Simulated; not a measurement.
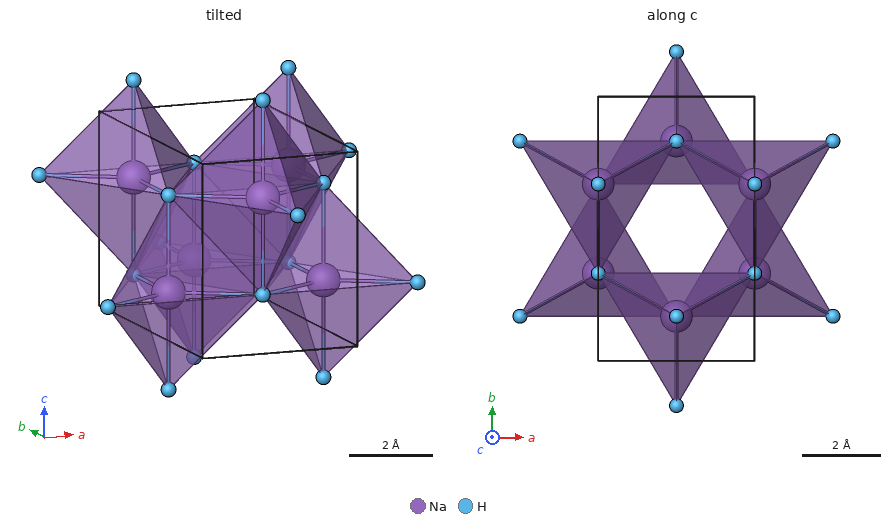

View slightly off an axis and along the c axis, drawn as a polyhedral model. The edges of the conventional unit cell are marked. Some neighbours outside the box are added.

NaH, space group Cmcm (No. 63), a = 4.052 Å, b = 6.847 Å, c = 4.828 Å, α = 90.00°, β = 90.00°, γ = 90.00°. The starting point was a structure type filled with these elements by a generator (whether the compound takes this form wasn't checked). The cell was then strained or its atoms displaced on purpose. It was the input of a calculation with the program.

This one geometry was computed with an electronic-structure code (DFT, plane waves, PAW) at three levels of theory: HSE06, r2SCAN and PBE. It was relaxed with r2SCAN and then strained.

How does the band gap change with the level of theory?

Answer. PBE: a gap of 3.27 eV, indirect; r2SCAN: a gap of 3.60 eV, indirect; HSE06: a gap of 4.19 eV, indirect.

Collect the results in a table.

Answer.
| level | cutoff (eV) | k-mesh of the run's cell | gap (eV) | pressure (GPa) |
| --- | --- | --- | --- | --- |
| HSE06 | 420 | 6×6×4 | 4.19 | -0.4 |
| r2SCAN | 500 | 12×12×6 | 3.60 | -0.5 |
| PBE | 420 | 12×12×6 | 3.27 | -0.1 |

Gaps are taken on the k-mesh, the band path or extra points of each run.

Wall-clock times with 4 atoms in the input: PBE single point, 10 s; r2SCAN single point, 23 s; HSE06 single point, 3.6 min. They ran on 2 threads (processor not recorded). Launch command: `dft run input.yaml --threads 2 --pin off --max-ram 2211MiB --backend cpu --events-out ev --progress --plain --runs-dir out`. The times give a sense of scale, and aren't a controlled comparison. The program was a development build.
